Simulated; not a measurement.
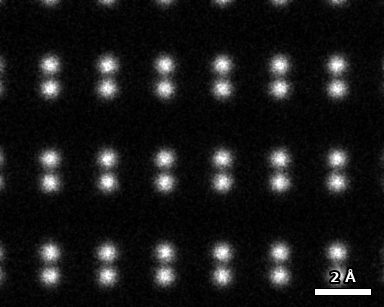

Dark-field STEM-like image of Ta (Fd-3m, No. 227) along [211]. The image is simulated as a sum over atoms of Z^1.7, blurred by a 0.50 Å probe (no channelling). The probe carries 15 % of its weight in a tail 2.5 times as wide. Shot noise was added. Atomic positions: coordinates from a relaxation with DFT PBEsol, scalar-relativistic, plane waves, PAW; the starting structure was generated, so it need not be a known form of this composition.

Q: What can be read from this image?

A: The columns repeat on a rectangular net of 2.12 × 3.47 Å (plane group p2mm). All columns are alike (Ta). The shortest distance between visible columns is 0.87 Å in projection. Along the beam the structure repeats every 7.35 Å (by the cell; the image doesn't show it).

The PBEsol cell relaxation behind this (2 atoms in its input) took 14 s of wall time on one thread (processor not recorded). The program was a development build.
